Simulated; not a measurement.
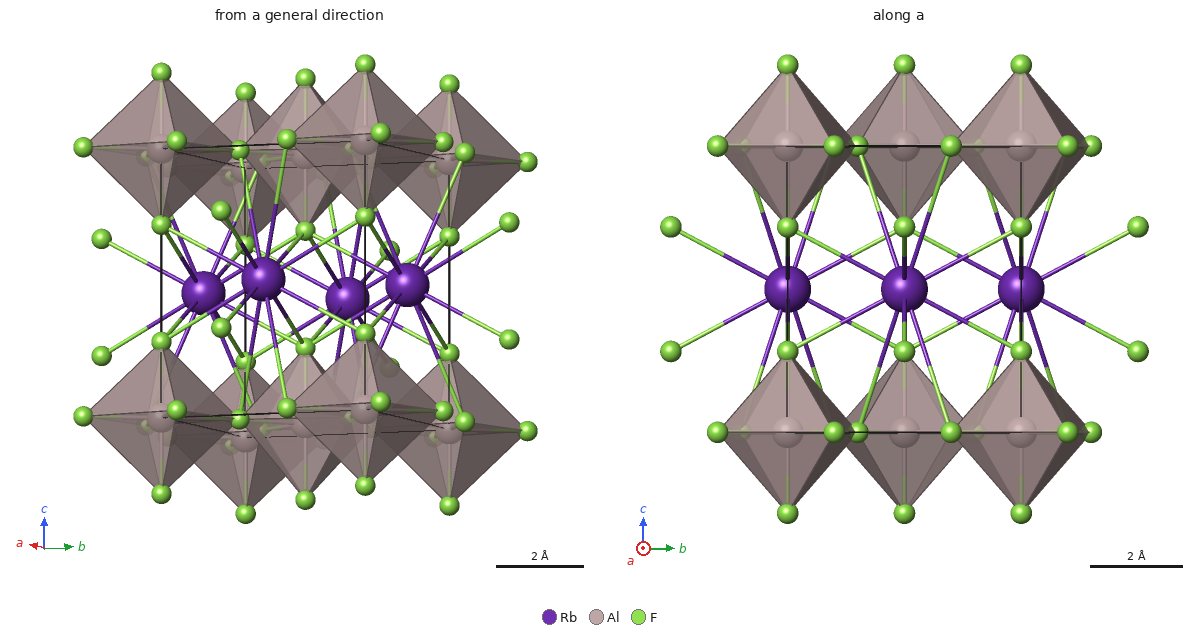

We look at a polyhedral model of the crystal from a general direction and along the a axis. The parallelepiped is the conventional unit cell. Some neighbours outside the box are added.

Cell dimensions are a = 5.12 Å, b = 5.12 Å, c = 6.28 Å, α = 90.00°, β = 90.00°, γ = 90.00°.

The composition is RbAlF4.

Which space group does it belong to?

P4/mbm (No. 127), with Rb on 2c, Al on 2a, F on 4g and F on 4e.

What does the coordination shell of Rb look like?

Twelve F at about 2.9 to 3.5 Å.

Does the bonding give isolated units, chains, sheets or a framework?

With all bonds counted the structure is a three-dimensional framework. Leaving out the bonds to Rb, what remains is AlF4 layers parallel to (001).

What are the polyhedra, and do they share corners, edges or faces?

The polyhedra are AlF6 octahedra; they share corners.

The structure comes from a structure as deposited in the Crystallography Open Database. Earlier steps of the study may have refined or changed the cell and positions. A calculation with the program used it as input.

Run time: the run behind this (12 atoms in its input) took 51 s (wall time) on one thread of Arm Neoverse N1, with a peak memory of 0.79 GiB. Command: `dft run input.yaml --threads 1 --pin off --max-ram 3072MiB --backend cpu --events-out ev --progress --plain --runs-dir out`. The host was shared, and the program was a development build.
